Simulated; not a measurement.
Structure (in its standard cell), the input geometry of an electronic-structure calculation (not necessarily at equilibrium); the starting structure was generated, so it need not be a known form of this composition:

```cif
data_structure
_symmetry_space_group_name_H-M 'P 1'
_symmetry_Int_Tables_number 1
_cell_length_a 7.6007
_cell_length_b 7.6007
_cell_length_c 7.6007
_cell_angle_alpha 90.000
_cell_angle_beta 90.000
_cell_angle_gamma 90.000
_cell_volume 439.09
loop_
_atom_site_label
_atom_site_type_symbol
_atom_site_fract_x
_atom_site_fract_y
_atom_site_fract_z
_atom_site_occupancy
Hg1 Hg 0.50000 0.00000 0.00000 1
Cl1 Cl 0.00000 0.00000 0.00000 1
O1 O 0.12700 0.37300 0.62700 1
O2 O 0.12700 0.12700 0.87300 1
O3 O 0.37300 0.37300 0.87300 1
O4 O 0.37300 0.12700 0.62700 1
Hg2 Hg 0.50000 0.50000 0.50000 1
Cl2 Cl 0.00000 0.50000 0.50000 1
O5 O 0.12700 0.87300 0.12700 1
O6 O 0.12700 0.62700 0.37300 1
O7 O 0.37300 0.87300 0.37300 1
O8 O 0.37300 0.62700 0.12700 1
Hg3 Hg 0.00000 0.00000 0.50000 1
Cl3 Cl 0.50000 0.00000 0.50000 1
O9 O 0.62700 0.37300 0.12700 1
O10 O 0.62700 0.12700 0.37300 1
O11 O 0.87300 0.37300 0.37300 1
O12 O 0.87300 0.12700 0.12700 1
Hg4 Hg 0.00000 0.50000 0.00000 1
Cl4 Cl 0.50000 0.50000 0.00000 1
O13 O 0.62700 0.87300 0.62700 1
O14 O 0.62700 0.62700 0.87300 1
O15 O 0.87300 0.87300 0.87300 1
O16 O 0.87300 0.62700 0.62700 1
```

**What does the kinematic electron diffraction pattern along [210] look like at 100 kV (B = 0.5 Å²)?**

The spots form a rectangular net whose two shortest vectors correspond to d = 3.80 Å and 1.70 Å, 90.0° apart. They are 0 0 2 and 2 -4 0. The pattern has symmetry 2mm. The lattice centring (F) removes all reflections that break h + k = 2n, h + l = 2n.

Strongest reflections with d > 0.80 Å, one of each family (|F|² from tabulated Gaussian fits of the electron scattering factors, times a small damping for the curvature of the Ewald sphere):

| hkl | d (Å) | I (strongest = 100) |
| --- | --- | --- |
| 0 0 2 | 3.800 | 100 |
| 2 -4 0 | 1.700 | 34 |
| 2 -4 2 | 1.551 | 27 |
| 0 0 6 | 1.267 | 18 |
| 0 0 8 | 0.950 | 16 |
| 2 -4 4 | 1.267 | 16 |

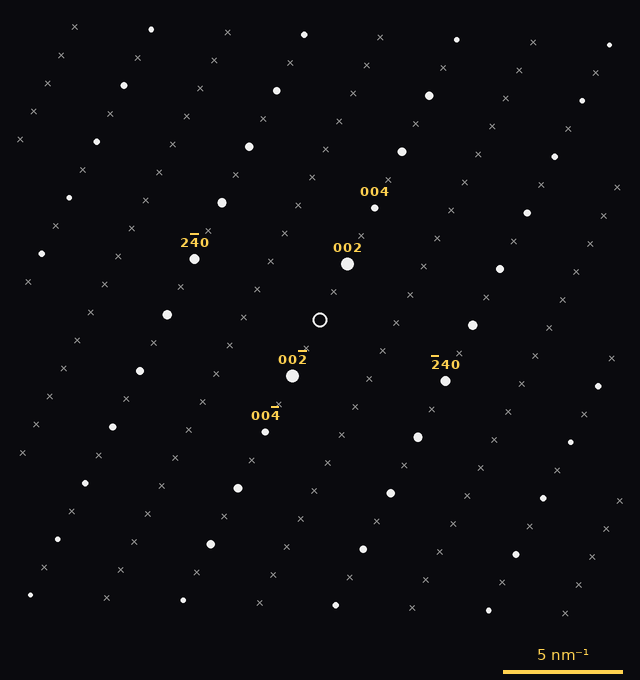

Calculated pattern, seen from the source side with [210] pointing towards the source; crosses mark the places of extinct reflections.
